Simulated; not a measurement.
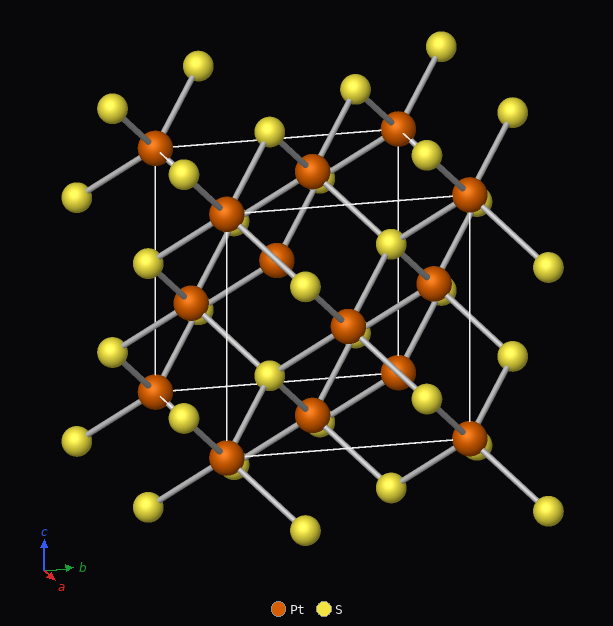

We look at a ball-and-stick model of the crystal slightly off an axis. The edges of the conventional unit cell are marked. Some atoms of the next cells are drawn as well.

PtS, space group F-43m (No. 216), a = 5.40 Å, b = 5.40 Å, c = 5.40 Å, α = 90.00°, β = 90.00°, γ = 90.00°.

Level of theory and settings: unnamed code, DFT PBE, scalar-relativistic, plane waves, PAW, plane waves up to 420 eV, k-points about 0.20 Å⁻¹ apart, Gaussian smearing of 0.05 eV, collinear spins.

> What does the calculation say: metal or gapped?

No gap: in this calculation bands cross the Fermi level.

> Give the pressure and its sign.

The computed pressure is 1.2 GPa (compressed: it would expand).

The starting point was a structure type filled with these elements by a generator (whether the compound takes this form wasn't checked). The cell was then set to another volume. The program was used for an electronic-structure calculation on it.

Time and hardware: the PBE single point behind this (2 atoms in its input) took 4.2 s of wall time on 2 threads of Arm Neoverse V2, with a peak memory of 0.35 GiB. The host was shared with other jobs. The program was a development build.
